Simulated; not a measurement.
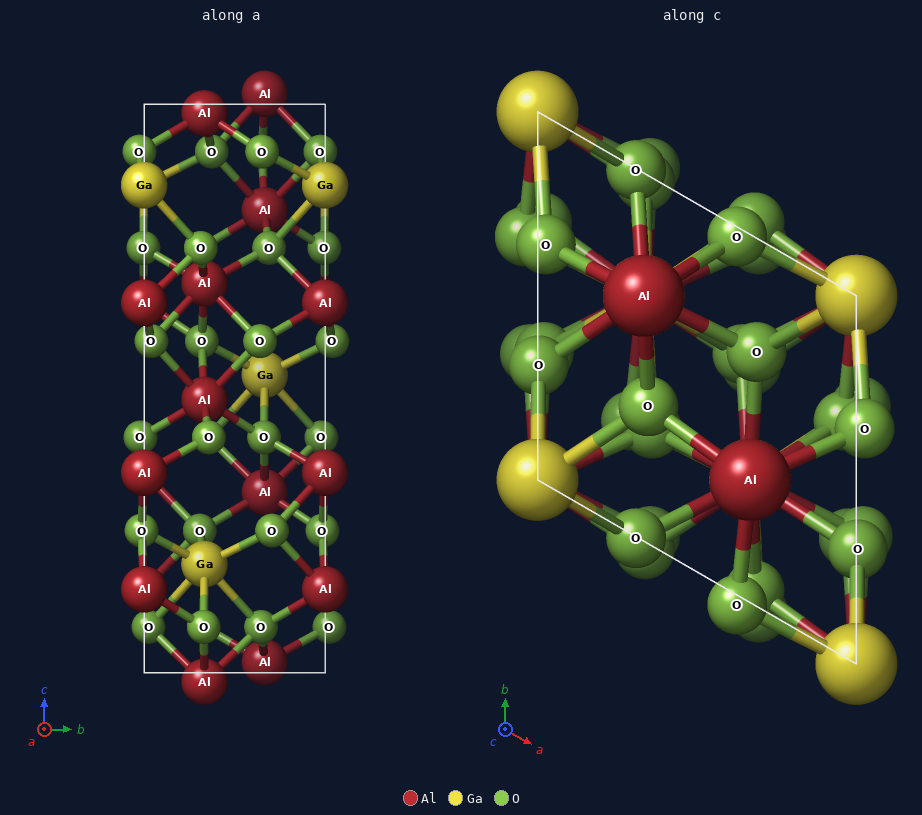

View along the a axis and along the c axis, drawn as a ball-and-stick model. Lines trace the edges of the conventional unit cell.

Al3GaO6, space group R3 (No. 146), a = 4.82 Å, b = 4.82 Å, c = 13.10 Å, α = 90.00°, β = 90.00°, γ = 120.00°.

Computational set-up: unnamed code, difference of finished runs, DFT, PBE, plane waves, PAW, wavefunction cutoff 420 eV.

### Does it come out as a metal, or with a gap?

An insulator at this level, with a gap of 4.98 eV.

Source of the structure: a structure type filled with these elements by a generator (whether the compound takes this form wasn't checked). Earlier steps of the study may have refined or changed the cell and positions. It went into a calculation with the program.
